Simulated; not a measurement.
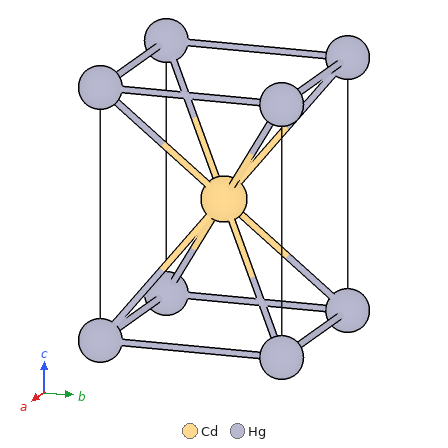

System: CdHg, space group P4/mmm (No. 123) (cell built by us, not taken from a database). The picture shows the conventional cell.

Input file:
```
crystal:
  lattice:
    - [3.1719846704, 0.0, 0.0]
    - [0.0, 3.1719846704, 0.0]
    - [0.0, 0.0, 4.3056807722]
  atoms:
    - { symbol: Cd, position: [0.5, 0.5, 0.5] }
    - { symbol: Hg, position: [0.0, 0.0, 0.0] }
basis:
  ecutwfc: 420
kpoints:
  mp_grid: { grid: [14, 14, 10] }
hamiltonian:
  xc: pbesol
scf:
  occupations: { method: fermi_dirac, width: 0.15 }
output:
  eigenvalues: true
phonons:
  method: dfpt
  eigenvectors: true
```

Computed with an electronic-structure code: harmonic phonon frequencies at the zone centre with atoms at rest in the given cell, without the long-range term of polar modes, the three translations left out, imaginary frequencies are negative; plane waves with PAW datasets, Γ-centred k mesh. Level: PBEsol, no spin polarisation.

```tsv
setting	value
wave cutoff	420 eV
k mesh	14×14×10
occupations	Fermi–Dirac
smearing width	0.15 eV
pressure	0 GPa
phonon method	linear response
```

Predict the zone-centre optical phonon frequencies (the three acoustic modes are left out).

No frequency is imaginary, so the structure is stable to these displacements (zone-boundary modes weren't tested here). The highest mode lies at 104.7 cm⁻¹. The optical modes lie at 55.1 (×2), 104.7 cm⁻¹.

```csv
frequency (cm⁻¹)
55.1
55.1
104.7
```

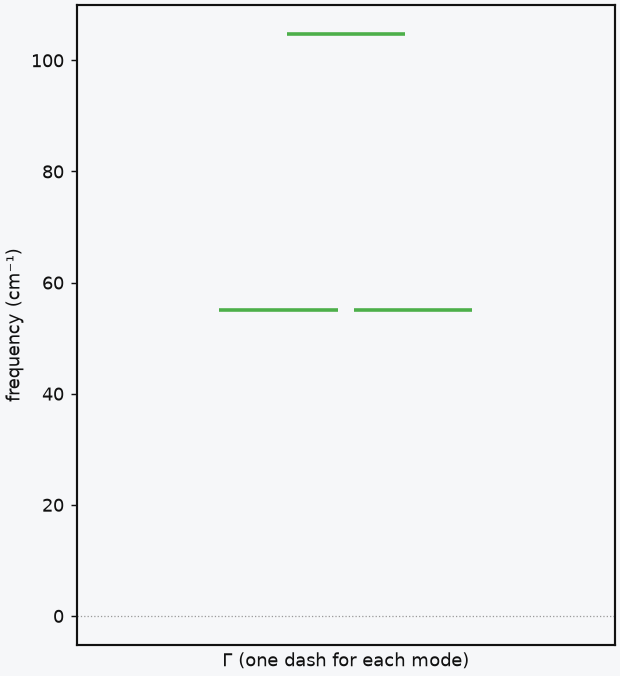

Note: metal sensitive to the k mesh.

Run time: the PBEsol phonon run behind this took 2 min (wall time) on one thread (processor not recorded). The program was a development build.
